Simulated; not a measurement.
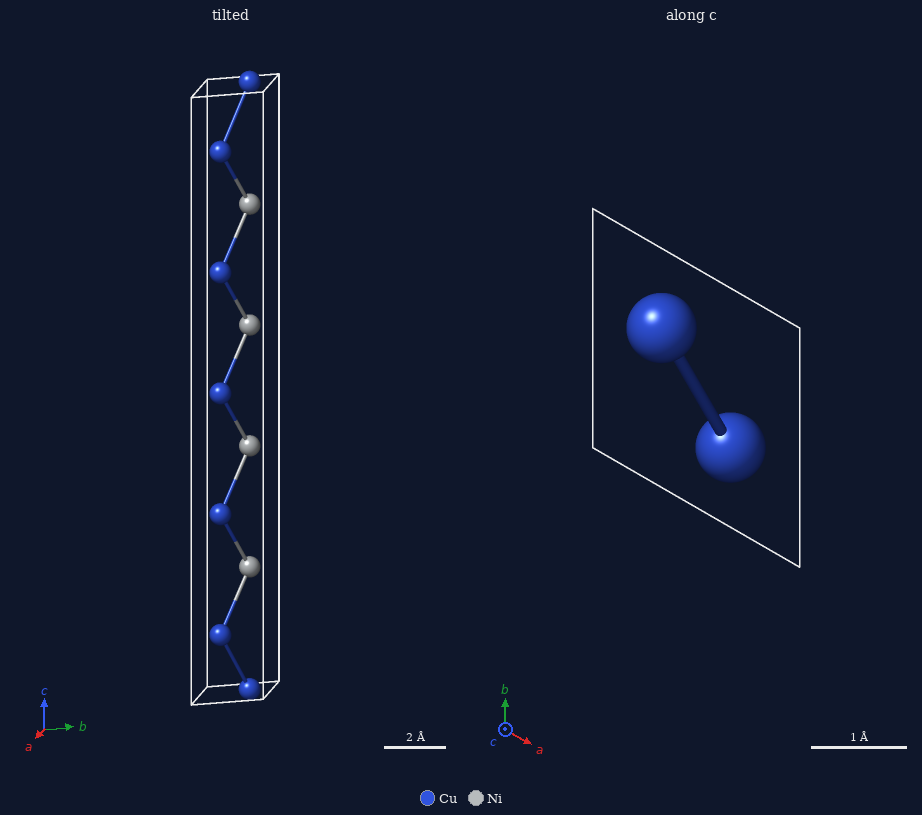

Drawn in the ball-and-stick manner and seen slightly off an axis and along the c axis. The conventional unit cell is outlined; an atom on or near a face, edge or corner is repeated at each equivalent position. Cell: a = 2.52 Å, b = 2.52 Å, c = 20.88 Å, α = 90.00°, β = 90.00°, γ = 120.00°.

The cell started as a structure type filled with these elements by a generator (whether the compound takes this form wasn't checked). Earlier steps of the study, as a rule a relaxation of our own, may have changed the cell and positions, so they can lie some per cent off the listed ones. A calculation with the program used it as input.

Notes on the structure:

Answer. The structure is one of Cu3Ni2. Space group: P-6m2 (No. 187). Lattice: primitive hexagonal. With Z = 2, the cell contains 6 Cu, 4 Ni. Around each Ni lie six Cu and six Ni in an anticuboctahedral arrangement (about 2.5 Å to Cu, 2.5 Å to Ni). The numbers of neighbours within bonding distance are Cu 12. The bonds build a three-dimensional framework.

Level of theory and settings: DFT r2SCAN, scalar-relativistic, plane waves, PAW, plane waves up to 500 eV, an 18×18×2 grid in reciprocal space, Gaussian smearing of 0.1 eV, no spin polarisation (a spin-restricted run, not always the ground state).

What does the calculation say: metal or gapped?

Answer. No gap: in this calculation bands cross the Fermi level.

What net charge does each kind of atom have (Bader)?

Answer. Cu +0.01 to +0.05 e; Ni -0.06 e.

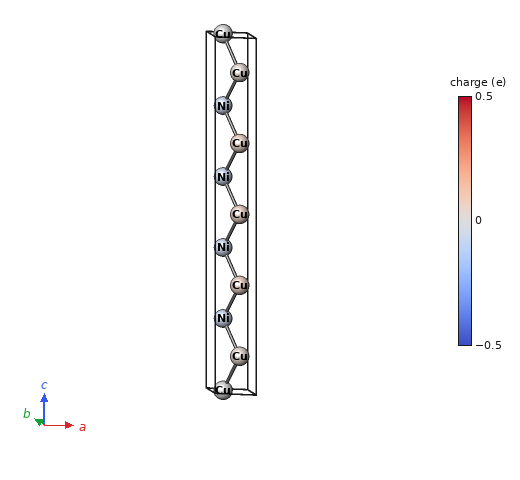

The atoms coloured by those charges. The run's cell of 10 atoms is drawn.

Do the forces and the stress vanish for this geometry?

Answer. No. The largest force is 0.03 eV/Å. The pressure is -7.3 GPa, so the cell would contract.

The r2SCAN single point behind this (10 atoms in its input) took 3.4 min of wall time on 4 threads of AMD EPYC 7R43 (Zen 3), with a peak memory of 2 GiB. Command: `dft run input.yaml --threads 4 --pin off --max-ram 8192MiB --backend cpu --events-out ev --progress --plain --runs-dir out`. The host was shared with other jobs. The program was a development build.
